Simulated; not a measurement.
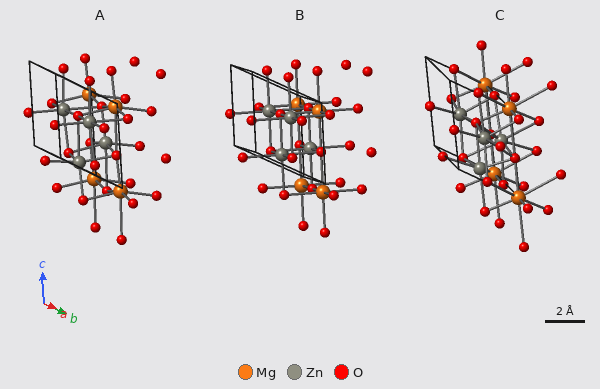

3 geometries from one relaxation of solid MgZn₃O₄ (built on the NbTl3S4-217 type type), in shuffled order. A ball-and-stick model of the cell of the calculation, seen slightly off an axis.

Case: shaken.

Theory: DFT, PBEsol, plane waves, PAW. Set-up: plane-wave cutoff 420 eV; k-point mesh 6 × 6 × 6; occupations fermi dirac; smearing width 0.05 eV; no spin polarisation; cell and atoms relaxed; force threshold 0.01 eV/Å; at most 120 steps.

Put them in the order of the run, from the start to the converged end.

Answer. C, A, B. They are steps 0, 4, 15, at +574 meV per atom, +235 meV per atom relative to the last. The Mg atom moves most relative to the cell: 0.74 Å along [−1 0 −1]. By element the largest moves are Mg 0.74 Å, Zn 0.70 Å, O 0.63 Å. Cell: a 4.645 → 4.252 Å (−8.5 %), b 4.545 → 5.211 Å (+14.6 %), c 4.698 → 4.252 Å (−9.5 %), α 110.0° → 114.1°, β 111.6° → 90.0°, γ 108.0° → 114.1°. Volume +2.3 %. Among the contacts that change: O–Zn 2.198 → 3.671 Å, O–Zn 2.382 → 3.671 Å, O–Zn 2.404 → 3.683 Å, Mg–O 2.496 → 3.696 Å. New near contacts form: Mg–O (2.84 → 2.13 Å). Near contacts open: Mg–O (2.50 → 3.70 Å), O–Zn (2.20 → 3.67 Å). Among the angles between lasting bonds that change: O–Mg–O 112.8° → 180.0°, Zn–O–Zn 117.7° → 180.0°, Mg–O–Zn 120.6° → 180.0°. The space group (tolerance 0.01 Å) goes from P1 (No. 1) to I4/mmm (No. 139). After 12 accepted moves (15 points after the start) the energy has fallen by 574 meV per atom. The largest force component goes from 2 to 0.0003 eV/Å. Pressure: 5.01 GPa at the start and 0.00 GPa at the end. At 3 points the geometry stayed and the basis and grid were re-selected for the new cell (energy shift of 30.0 meV per atom at most each time). Cost: 3.3 min on 4 threads of Arm Neoverse V1 (shared host), peak memory 0.57 GiB.
